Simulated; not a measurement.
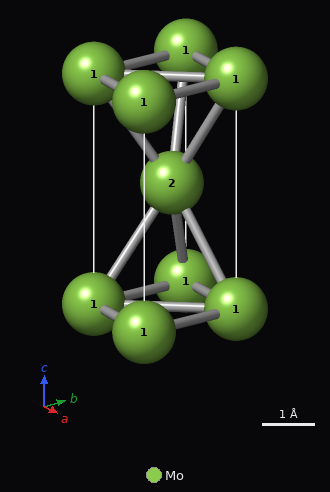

The structure (ball-and-stick view of the cell of the calculation, seen slightly off an axis; atoms are numbered from 1 in the order of the input).

# Mo: single-point calculation

- system: Mo (P6₃/mmc, 2 atoms in the cell)
- method: DFT PBE, scalar-relativistic, plane waves, PAW, no spin polarisation

The structure was built on a prototype by a generator; it need not be a known phase. Figures and captions count atoms from 1; the log counts them from 0 in places.

### Log
```
Engine: dft, x86_64-unknown-linux-gnu
Pseudopotentials: kind: paw
Pseudopotential: Mo, paw, valence charge 14, recommended cutoff 420 eV (normal), Mo.paw
Functional definition: PBE
  parameter kappa = 0.804
  parameter beta = 0.06672455060314922
  exchange = pbe_x(kappa = kappa, mu = beta*pi^2/3)
  correlation = pbe_c(beta = beta)
Crystal: 2 atoms, lattice volume = 31.162 Å³
Basis set: ecut = 420 eV, 603 PW (Γ), exchange–correlation on 40×40×64 points (8 copies of the dense FFT grid, shifted against one another)
Bands: 18, of which v1, the nominal top of the filled ones, is band 14 counted from 1 (13 counted from 0)
Symmetry: 24 space group operations
Space group: P63/mmc (ITA 194), of the structure as read, at distance tolerance 3.1e-5 Å
k-points: 21 of 144
Non-local potential: Mo, projectors of the file, l = 0: 3, l = 1: 2, l = 2: 2, l = 3: 1
PAW form: soft (Blöchl's): semilocal exchange-correlation on the pseudo side does not see the compensation charge
PAW one-centre angular grid: Mo, 590 points (default); XC on 64 Gauss nodes
Initial density: superposition of atomic densities (neutral atoms: chi_scale 0, normalization atom), corrected by the library's trained network
Initial wavefunctions: pseudopotential atomic-orbital guess
Functional: x = pbe(κ = 0.804, μ = 0.2195149727645171), c = pbe(β = 0.06672455060314922)
SCF iter   1: F=—  HF=-9911.073808 eV  |F-HF|=—  |Δ(HF+E_count)|=         —  Δρ=1.12e-2  dr2=2.46e-2  ethr=1.77e-3  ⟨swp⟩=5.2  Hψ=1672  notcnv=0
preconditioner: auto → none  [metal: Δε(μ)=0.041 eV  Ē_g=4.477 eV  σ=0.100 eV  W_gap=0.22  n_scr=8 (ndim 8)  ℏωp=23.0 eV  f_vac=0.000  D(μ)=4.28/eV (n_scr^D=66)  sad-step TF]
SCF iter   2: F=—  HF=-9911.069387 eV  |F-HF|=—  |Δ(HF+E_count)|=   4.42e-3  Δρ=6.54e-3  dr2=8.90e-3  ethr=8.77e-5  ⟨swp⟩=1.0  Hψ=546  notcnv=0
SCF iter   3: F=—  HF=-9911.067412 eV  |F-HF|=—  |Δ(HF+E_count)|=   1.97e-3  Δρ=4.48e-4  dr2=2.54e-5  ethr=3.18e-5  ⟨swp⟩=2.0  Hψ=500  notcnv=0
SCF iter   4: F=—  HF=-9911.067424 eV  |F-HF|=—  |Δ(HF+E_count)|=   1.17e-5  Δρ=1.65e-4  dr2=7.12e-6  ethr=9.07e-8  ⟨swp⟩=2.0  Hψ=645  notcnv=0
iter 5 did not close the SCF: its close was put off for the readings that it lacked (scf_convergence_deferred on its scf_iter line)
SCF iter   5: F=-9911.067421 eV  HF=-9911.067421 eV  |F-HF|=2.09e-9  |Δ(HF+E_count)|=   3.00e-6  Δρ=1.94e-5  dr2=3.19e-8  ethr=2.54e-8  ⟨swp⟩=2.0  Hψ=619  notcnv=0
SCF iter   6: F=-9911.067421 eV  HF=-9911.067421 eV  |F-HF|=1.44e-9  |Δ(HF+E_count)|=   1.29e-8  Δρ=5.27e-6  dr2=4.88e-9  ethr=1.14e-10  ⟨swp⟩=2.1  Hψ=1269  notcnv=0
SCF 1 converged in 6 iterations: F = -9911.067421 eV  dr2 = 4.88e-9
  greatest PAW one-centre occupation: 0.998 electrons in one spin orbital (limit 2), on the Mo atom at site 1 (counted from 0), in its partial waves of l = 0
```

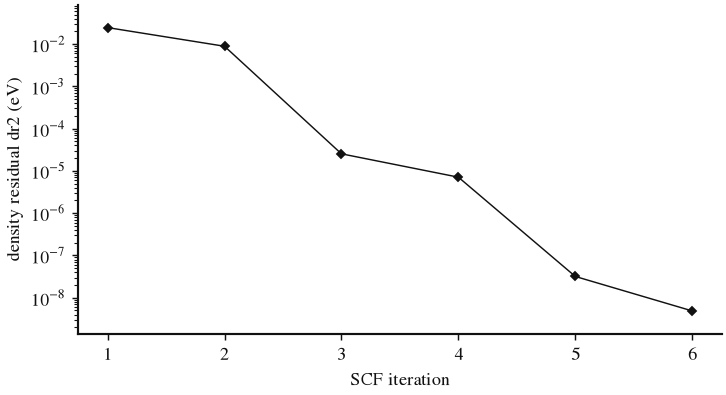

Convergence of the self-consistent field: density residual dr2 against the SCF iteration. The residual falls at every step.

```
SCF converged after 6 iterations
Free energy (F): -9911.067421 eV
Harris-Foulkes:  -9911.067421 eV  (|F-HF|=1.44e-9)
Internal energy: -9911.045734 eV  (E = F + TS)
E sigma→0 (E₀):  -9911.056577 eV
Entropy (-TS):   -0.021687 eV (-10.844 meV/atom)
Fermi energy:    20.782570 eV
--- Per-component energies (eV) ---
  E_band       = -103.013514
  E_kinetic    = 884.672420
  E_local      = -1570.048655  (includes V_loc(G=0)·N_el)
  E_nonlocal   = 287.189569
  E_hartree    = 521.226367
  E_xc         = -367.338775
  E_vxc        = -458.529819  (∫ρ·V_xc dr)
  E_paw        = -6403.121090  (= ΣΔE_a)
  E_vpaw       = -288.752365  (= ΣTr[D̂ρ^β])
  E_aug_tail   = 0.000079  (compensation charges beyond the density's cutoff)
  E_ewald      = -3263.625648
  E_smearing   = -0.021687  (= −TS)
  E_closure    = 0.000000  (closes the sum)
  Σ components = -9911.067421   (vs F -9911.067421, Δ=0.00e0)
--- Forces (eV/Å), atoms counted from 1 ---
  atom   1  Mo    -0.00000000    -0.00000000     0.00000000
  atom   2  Mo     0.00000000     0.00000000     0.00000000
  max |Σ_I F_I| component: 4.63e-18 eV/Å
--- Stress (GPa, compression-positive) ---
        7.052123       0.000000       0.000000
        0.000000       7.052123       0.000000
        0.000000       0.000000       4.734704
  P = ⅓ Tr σ = 6.2796 GPa (62.796 kbar)
--- Band table (eV; the first three rows and the last of 21) ---
  k-point 0: bands = ["-39.9013", "-39.6490", "-14.5903", "-13.3731", "-13.3731", "-13.1883", "-13.1883", "-13.1641", "13.9581", "16.0047", "19.9732", "20.0757", "20.0757", "20.7967", "20.7967", "21.7408", "21.7408", "22.4329"]
  k-point 1: bands = ["-39.8651", "-39.6867", "-14.3930", "-13.3858", "-13.3463", "-13.3463", "-13.2157", "-13.2157", "14.5836", "16.1308", "19.6554", "19.9091", "19.9091", "20.4679", "20.4679", "21.0373", "22.4575", "22.4575"]
  k-point 2: bands = ["-39.7766", "-39.7766", "-13.9014", "-13.9014", "-13.2812", "-13.2812", "-13.2812", "-13.2812", "15.8396", "15.8396", "19.4800", "19.4800", "19.9947", "19.9947", "19.9947", "19.9947", "23.6721", "23.6721"]
  k-point 20: bands = ["-39.5862", "-39.5862", "-14.3154", "-14.3154", "-14.0452", "-14.0452", "-13.4244", "-13.4244", "17.6660", "17.6660", "18.1422", "18.1422", "19.7186", "19.7186", "21.4883", "21.4883", "24.4458", "24.4458"]
```

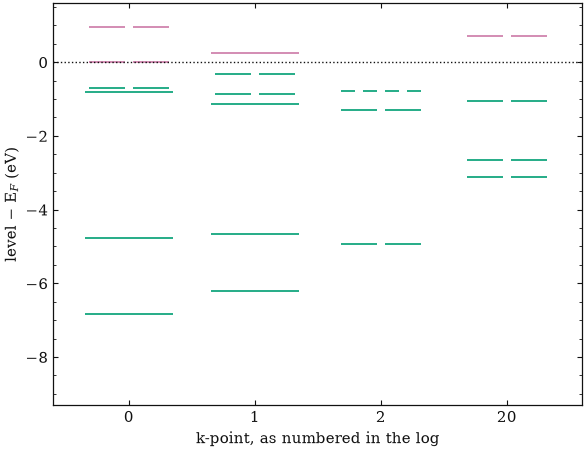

Kohn–Sham levels near the Fermi level (dotted) at the few k-points that the log prints; levels within 0.02 eV of each other stand side by side. The system is metallic on the full mesh.

This output came from the following input.

### The input
```yaml
crystal:
  lattice:
    - [2.803507, 0.0, 0.0]
    - [-1.401753, 2.427908, 0.0]
    - [0.0, 0.0, 4.578107]
  atoms:
    - { symbol: Mo, position: [0.0, 0.0, 0.0] }
    - { symbol: Mo, position: [0.33333333, 0.66666667, 0.5] }
basis:
  ecutwfc: 420
kpoints:
  mp_grid: { grid: [6, 6, 4] }
hamiltonian:
  xc: pbe
scf:
  occupations: { method: gaussian, width: 0.1 }
output:
  forces: true
  stress: true
  eigenvalues: true
```

Launch command:
```bash
dft run input.yaml --threads 1 --pin off --max-ram 2560MiB --backend cpu --events-out ev --progress --plain --runs-dir out
```

### Key numbers

```json
{"quantity": "outcome", "value": "converged"}
{"quantity": "space group (tolerance 0.01 Å)", "value": "P6₃/mmc (194)"}
{"quantity": "electrons treated", "value": "28"}
{"quantity": "free energy", "value": "−9911.0674 eV"}
{"quantity": "Fermi energy", "value": "20.783 eV"}
{"quantity": "gap on the k-point mesh", "value": "none (metallic)"}
{"quantity": "pressure", "value": "6.28 GPa"}
{"quantity": "largest force (length of the vector)", "value": "under 0.001 eV/Å"}
{"quantity": "hardware", "value": "1 thread of Intel Xeon @ 2.50GHz (Skylake/Cascade Lake), 189 GiB of memory available, shared host"}
{"quantity": "wall time", "value": "3.9 s"}
{"quantity": "peak memory", "value": "0.28 GiB"}
```

### Notes

The cell is under a pressure of 6.3 GPa at this level, so it is not at its equilibrium volume.
